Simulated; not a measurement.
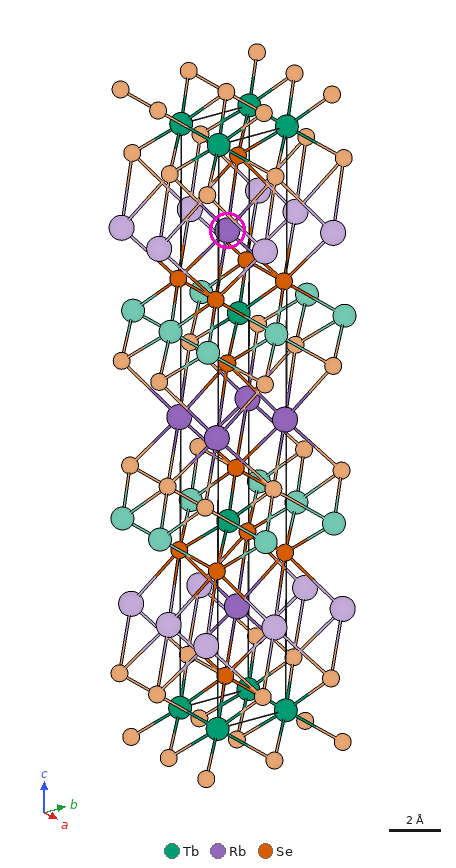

The figure gives a ball-and-stick picture of the atoms, viewed slightly off an axis. Lines trace the edges of the drawn cell (a repeat of the simulation cell). Every bond is drawn to its end, so some atoms lie outside the box, in fainter colours.

Size of the cell: a = 4.18 Å, b = 4.15 Å, c = 23.55 Å, α = 89.30°, β = 89.71°, γ = 118.90°.

> Which compound is drawn?

RbTbSe2. The cell holds 3 Rb, 3 Tb, 6 Se, counting shared atoms by their share.

> Identify the circled atom and its coordination.

It is a rubidium atom, bonded to six Se in a distorted octahedral arrangement at about 3.3 to 3.6 Å.

> How many neighbours does Se have, and of what kind?

Three Tb and three Rb in a distorted octahedral arrangement (about 2.8 to 2.9 Å to Tb, 3.3 to 3.6 Å to Rb).

> What is Tb bonded to?

Six Se in a distorted octahedral arrangement at about 2.8 to 2.9 Å.

> Describe the connectivity.

With all bonds counted the structure is a three-dimensional framework. Leaving out the bonds to Rb, what remains is TbSe2 layers parallel to (001).

> Which higher symmetry does the arrangement come close to?

It is a distorted form of a rhombohedral (trigonal R) structure, space group R-3m (No. 166) within 0.25 Å: α-NaFeO₂ type.

The picture shows a known structure type with the cell strained and the atoms shaken on purpose; the geometry isn't optimised. It was run through an electronic-structure code as a DFT input.

Cost: the run behind this (4 atoms in its input) needed 3.2 min on one thread (processor not recorded). The program was a development build.
